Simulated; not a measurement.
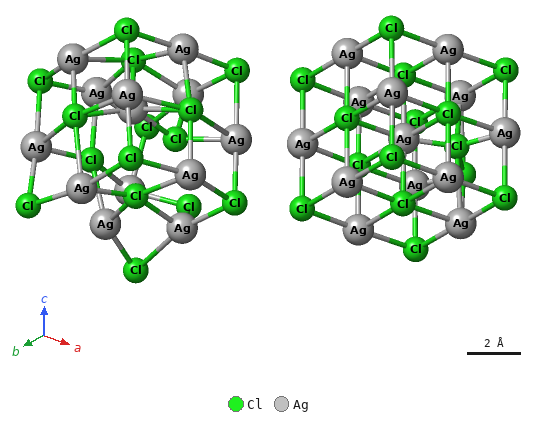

Two geometries of a defect cell of composition Cl₃₃Ag₃₂ (cell charge −1), drawn at one scale. One is the start of a relaxation, the other its converged end. A ball-and-stick model of the atoms within 5.0 Å of the atom that moves most (axes of the cell of the calculation (origin shifted)), seen from a free direction.

Method: DFT, PBEsol, PAW, plane waves. Settings: plane-wave cutoff 420 eV; k-point mesh 1 × 1 × 1; mesh shifted by (0.25, 0.25, 0.25); no spin polarisation; atoms relaxed in a fixed cell; force threshold 0.03 eV/Å; at most 80 steps.

### Which geometry has the lower energy?

The left one is the relaxed one. After 21 geometry steps the energy has fallen by 5.790 eV per cell of the calculation. The largest force component goes from 4.4 to 0.02 eV/Å. The forces were under the threshold at step 9 (counted from 0), but the run went on from there. The largest move is that of an Ag atom, 1.27 Å along [−1 −1 1]. By element the largest moves are Ag 1.27 Å, Cl 1.24 Å. The lattice vectors keep their values. Near-neighbour distances that change, for instance: Ag–Cl 2.988 → 4.250 Å, Ag–Ag 3.850 → 2.883 Å, Ag–Cl 2.740 → 3.579 Å, Cl–Cl 2.259 → 3.054 Å. Near contacts open, among them: Ag–Cl (2.74 → 3.58 Å), Ag–Cl (2.99 → 4.25 Å), Cl–Cl (2.26 → 3.05 Å). Among the angles between lasting bonds that change: Cl–Ag–Cl 90.6° → 116.6°, Cl–Ag–Cl 90.1° → 115.9°, Cl–Ag–Cl 90.1° → 113.9°.

Limits of the set-up: the cell is charged, on a uniform background, and energies carry no finite-size correction.

Run time: the PBEsol relaxation behind this (65 atoms in its input) took 15 s of wall time on one NVIDIA GB200 GPU, with 8 threads of Arm Neoverse V2. Launch command: `dft run in.yaml --threads 8 --pin off --max-ram 118750MiB --runs-dir r --events-out ev --progress --plain --backend cuda --devices 0, --max-vram 170GiB`. The host was shared, so the time is rough. The program was a development build.
